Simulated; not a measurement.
## Geometry relaxation of Ga

System: Ga (Im-3m, 1 atom in the cell).
Method: DFT, PBE, all-electron LAPW, scalar-relativistic, no spin polarisation.

It belongs to a series of runs on one base structure; here: bcc relaxed under pressure, LAPW. Figures and captions count atoms from 1; the log counts them from 0 in places.

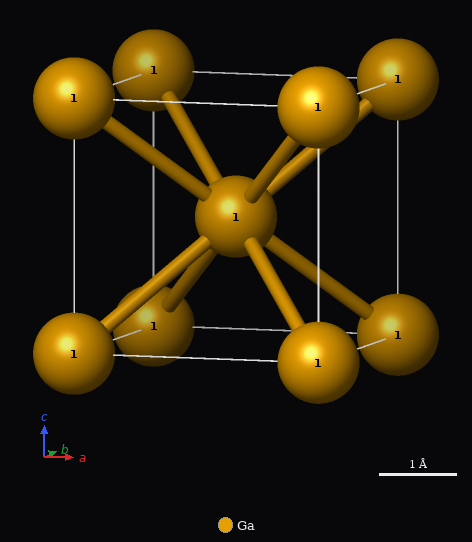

Fig. 1: The starting structure (ball-and-stick view of the cell 2 times as large as that of the calculation, set on its symmetry axes, seen slightly off an axis; atoms are numbered from 1 in the order of the input). Near neighbours in the crystal (not all of them lie inside the picture): Ga has 8 Ga at 2.91 Å.

The input
```yaml
crystal:
  lattice:
    - [-1.6799022261, 1.6799022261, 1.6799022261]
    - [1.6799022261, -1.6799022261, 1.6799022261]
    - [1.6799022261, 1.6799022261, -1.6799022261]
  atoms:
    - { symbol: Ga, position: [0.0, 0.0, 0.0] }
kpoints:
  mp_grid: { grid: [16, 16, 16] }
scf:
  occupations: { method: fermi_dirac, width: 0.08 }
hamiltonian:
  xc: pbe
  pseudopotentials: { kind: all_electron, lapw: { basis_error: 0.0005 } }
output:
  forces: true
  stress: true
  eigenvalues: true
relax:
  f_tol: 0.005
  max_steps: 12
  cell: { p_target: 0.71, stress_tol: 0.03 }
```

Launch command:
```bash
dft run input.yaml --threads 1 --pin off --max-ram 3584MiB --backend cpu --events-out ev --progress --plain --runs-dir out
```

The program's output
```
The last accepted step is kept in [file] (removed where the run ends without a failure and the disk answers)
LAPW: plane waves up to 8.021 Å⁻¹, error target 5.0e-4 eV per atom; small_component_spin mean_spin; Ga in spheres of 1.411 Å, 21 of its electrons in bands, Dirac shells [] (how accurate: hamiltonian.pseudopotentials.lapw.basis_error, Limitations)
Engine: dft, aarch64-unknown-linux-gnu
Pseudopotentials: kind: all_electron
Pseudopotential: Ga, LAPW, valence charge 21, lapw/all_electron/scalar/gaussian/Ga, Koelling and Harmon's equation, gaussian nucleus
Functional definition: PBE
  parameter kappa = 0.804
  parameter beta = 0.06672455060314922
  exchange = pbe_x(kappa = kappa, mu = beta*pi^2/3)
  correlation = pbe_c(beta = beta)
Crystal: 1 atoms, lattice volume = 18.963 Å³
Basis set: ecut = 245.0963600392536 eV, 177 PW (Γ), exchange–correlation at level 2
Bands: 15, of which v1, the nominal top of the filled ones, is band 11 counted from 1 (10 counted from 0)
Symmetry: 48 space group operations
Space group: Im-3m (ITA 229), of the structure as read, at distance tolerance 2.7e-5 Å
k-points: 145 of 4096
Non-local potential: Ga, projectors of the file, none
Initial density: superposition of atomic densities (chi_scale 0.1, normalization cell)
Initial wavefunctions: plane waves of lowest kinetic energy (no species holds an atomic orbital)
Functional: x = pbe(κ = 0.804, μ = 0.2195149727645171), c = pbe(β = 0.06672455060314922)
iter 1 solved again at ethr=4.23e-5 eV; its pass at ethr=1.00e-1 eV (dr2=8.88e-3 eV) is discarded
SCF iter   1: F=—  HF=-52899.840825 eV  |F-HF|=—  |Δ(HF+E_count)|=         —  Δρ=8.41e-3  dr2=8.91e-3  ethr=4.23e-5  ⟨swp⟩=3.2  Hψ=15200  notcnv=0
preconditioner: auto → Kerker (q_TF=auto, 2.775 Å⁻¹)  [metal: Δε(μ)=0.009 eV  Ē_g=21.098 eV  σ=0.080 eV  W_gap=0.03  n_scr=12 (ndim 8)  ℏωp=30.7 eV  f_vac=0.000  D(μ)=0.56/eV (n_scr^D=0)]
SCF iter   2: F=—  HF=-52899.815221 eV  |F-HF|=—  |Δ(HF+E_count)|=   2.56e-2  Δρ=4.48e-3  dr2=2.98e-3  ethr=4.23e-5  ⟨swp⟩=2.0  Hψ=6163  notcnv=0
SCF iter   3: F=—  HF=-52899.810638 eV  |F-HF|=—  |Δ(HF+E_count)|=   4.58e-3  Δρ=3.37e-3  dr2=1.87e-3  ethr=1.42e-5  ⟨swp⟩=2.0  Hψ=6160  notcnv=0
SCF iter   4: F=—  HF=-52899.809747 eV  |F-HF|=—  |Δ(HF+E_count)|=   8.91e-4  Δρ=1.84e-3  dr2=6.51e-4  ethr=8.93e-6  ⟨swp⟩=2.0  Hψ=6160  notcnv=0
iter 5 solved again at ethr=2.22e-7 eV; its pass at ethr=3.10e-6 eV (dr2=4.67e-5 eV) is discarded
SCF iter   5: F=—  HF=-52899.809708 eV  |F-HF|=—  |Δ(HF+E_count)|=   3.91e-5  Δρ=4.43e-4  dr2=4.66e-5  ethr=2.22e-7  ⟨swp⟩=2.0  Hψ=10459  notcnv=0
SCF iter   6: F=—  HF=-52899.809709 eV  |F-HF|=—  |Δ(HF+E_count)|=   1.13e-6  Δρ=6.62e-5  dr2=8.16e-7  ethr=2.22e-7  ⟨swp⟩=2.0  Hψ=6160  notcnv=0
SCF iter   7: F=-52899.809709 eV  HF=-52899.809709 eV  |F-HF|=7.11e-9  |Δ(HF+E_count)|=   1.03e-7  Δρ=8.46e-6  dr2=9.21e-9  ethr=3.88e-9  ⟨swp⟩=2.0  Hψ=6162  notcnv=0
SCF 1 converged in 7 iterations: F = -52899.809709 eV  dr2 = 9.21e-9
relax step   1: F+E_penalty+E_count = -52899.80970906 eV  Δ(F+E_penalty+E_count) = +0.000e0 eV  max|allowed force component| = 0.000e0 eV/Å  Δτ_max = 0.0000 Å  P = +0.734 GPa  Ω = 18.963 Å³  (7 SCF iters, accepted)
Initial density: handed on by an earlier stage of this run
Initial wavefunctions: those handed on with the density
iter 1 solved again at ethr=3.50e-11 eV; its pass at ethr=1.00e-1 eV (dr2=7.36e-9 eV) is discarded
SCF iter   1: F=—  HF=-52899.809709 eV  |F-HF|=—  |Δ(HF+E_count)|=         —  Δρ=7.72e-6  dr2=7.40e-9  ethr=3.50e-11  ⟨swp⟩=4.7  Hψ=11328  notcnv=0
preconditioner: auto → Kerker (q_TF=auto, 2.775 Å⁻¹)  [metal: Δε(μ)=0.033 eV  Ē_g=21.566 eV  σ=0.080 eV  W_gap=0.10  n_scr=12 (ndim 8)  ℏωp=30.7 eV  f_vac=0.000  D(μ)=0.56/eV (n_scr^D=0)]
SCF iter   2: F=-52899.809709 eV  HF=-52899.809709 eV  |F-HF|=3.57e-9  |Δ(HF+E_count)|=   4.34e-9  Δρ=5.33e-6  dr2=3.61e-9  ethr=3.50e-11  ⟨swp⟩=2.0  Hψ=6160  notcnv=0
SCF 2 converged in 2 iterations: F = -52899.809709 eV  dr2 = 3.61e-9
relax step   2: F+E_penalty+E_count = -52899.80970906 eV  Δ(F+E_penalty+E_count) = -1.128e-9 eV  max|allowed force component| = 0.000e0 eV/Å  Δτ_max = 0.0000 Å  P = +0.734 GPa  Ω = 18.963 Å³  stress off target by 2.44e-2 GPa  SCF on the basis re-selected at this cell (its energy is not comparable with the rows above)  (2 SCF iters)
basis re-selected at this cell: Δ(F+E_penalty+E_count) = -1.128e-9 eV, ΔP = +0.000 GPa vs the last step (what re-selecting the basis moved, after the strain that the cell walked since its last selection, with what the two solves' SCF thresholds leave and, on support functions, any second-order correction that the steps lacked; it is no measure of the basis error at this ecutwfc). This SCF's stress stands 2.44e-2 GPa from its target on what of the cell is left free (relax.cell.stress_tol is 3.00e-2 GPa) and its largest allowed force component is 0.00e0 eV/Å (relax.f_tol is 5.00e-3 eV/Å): within both
SCF converged after 2 iterations
Free energy (F): -52899.809709 eV
Harris-Foulkes:  -52899.809709 eV  (|F-HF|=3.57e-9)
Internal energy: -52899.798591 eV  (E = F + TS)
E sigma→0 (E₀):  -52899.804150 eV
Entropy (-TS):   -0.011118 eV (-11.118 meV/atom)
Fermi energy:    11.718271 eV
--- Per-component energies (eV) ---
  E_band       = -769.591157
  E_kinetic    = 53940.292143
  E_xc         = -2059.227246
  E_electrostatic = -104780.863488  (all electrons and nuclei)
  E_smearing   = -0.011118  (= −TS)
  E_closure    = 0.000000  (closes the sum)
  E_atoms      = -52896.944559  (free atoms, spherical and without spin; not in F)
  Σ components = -52899.809709   (vs F -52899.809709, Δ=0.00e0)
  Basis errors (estimates in eV, not in F): energy 1.3e-4 per atom: plane waves 1.3e-4 (6.8e-5 summed), levels above the bands 1.1e-77, relativity 3.7e-9, radial functions 1.0e-6, core shells 7.0e-15; eigenvalues (radial functions only) 6.1e-5; not estimated: angular momenta, meshes, grids; target (lapw.basis_error) 5.0e-4; muffin-tin radii Ga 1.411 Å
--- Forces (eV/Å), atoms counted from 1 ---
  atom   1  Ga    -0.00000000     0.00000000     0.00000000
  max |Σ_I F_I| component: 2.31e-33 eV/Å
--- Stress (GPa, compression-positive) ---
        0.734389      -0.000000       0.000000
       -0.000000       0.734389      -0.000000
        0.000000      -0.000000       0.734389
  P = ⅓ Tr σ = 0.7344 GPa (7.344 kbar)
--- Band table (eV; the first three rows and the last of 145) ---
  k-point 0: bands = ["-132.0061", "-82.7359", "-82.7359", "-82.7359", "-3.2029", "-3.2029", "-3.2029", "-3.0180", "-3.0180", "0.7053", "24.2219", "24.2219", "24.2219", "28.6028", "28.6028"]
  k-point 1: bands = ["-132.0061", "-82.7360", "-82.7359", "-82.7359", "-3.2061", "-3.2006", "-3.1919", "-3.0212", "-3.0180", "0.8111", "23.2205", "23.6942", "24.0458", "27.4270", "27.5182"]
  k-point 2: bands = ["-132.0061", "-82.7364", "-82.7361", "-82.7359", "-3.2151", "-3.1957", "-3.1603", "-3.0297", "-3.0180", "1.1298", "21.0021", "22.6365", "23.5517", "26.2556", "26.3278"]
  k-point 144: bands = ["-132.0056", "-82.7390", "-82.7390", "-82.7390", "-3.3021", "-3.3021", "-2.9303", "-2.9303", "-2.9303", "13.1219", "13.3219", "13.3219", "13.3219", "17.4508", "17.4508"]
--- Relaxed structure (1 steps of the walk, 1 accepted, 1 SCFs on fresh bases) ---
  F+E_penalty+E_count = -52899.80970906 eV   max|allowed force component| = 0.000e0 eV/Å   (the final SCF, on the basis selected at the relaxed cell)
  cell:  # Å, volume = 18.9632 Å³
    - [-1.6799022261, 1.6799022261, 1.6799022261]
    - [1.6799022261, -1.6799022261, 1.6799022261]
    - [1.6799022261, 1.6799022261, -1.6799022261]
  atoms:
    - { symbol: Ga, position: [0.0, 0.0, 0.0] }
```

Trajectory as extended XYZ (Å, eV, eV/Å), 2 frames, from step=1 to step=2
```
1
Lattice="-1.6799 1.6799 1.6799 1.6799 -1.6799 1.6799 1.6799 1.6799 -1.6799" Properties=species:S:1:pos:R:3:forces:R:3 step=1 energy=-52899.80971 pressure_GPa=0.73
Ga    0.0000    0.0000    0.0000    0.0000   0.0000   0.0000
1
Lattice="-1.6799 1.6799 1.6799 1.6799 -1.6799 1.6799 1.6799 1.6799 -1.6799" Properties=species:S:1:pos:R:3:forces:R:3 step=2 energy=-52899.80971 pressure_GPa=0.73
Ga    0.0000    0.0000    0.0000    0.0000   0.0000   0.0000
```

Summary

```tsv
quantity	value
outcome	converged
space group (tolerance 0.01 Å)	Im-3m (229)
electrons in bands	21
free energy	−52899.8097 eV
Fermi energy	11.718 eV
pressure	0.73 GPa
final volume	18.96 Å³
largest force (length of the vector) at the end	under 0.001 eV/Å
final cell	a = 2.910 Å, b = 2.910 Å, c = 2.910 Å, α = 109.47°, β = 109.47°, γ = 109.47°
hardware	1 thread of Arm Neoverse V1, 24 GiB of memory available, shared host
wall time	16 s
peak memory	0.31 GiB
```
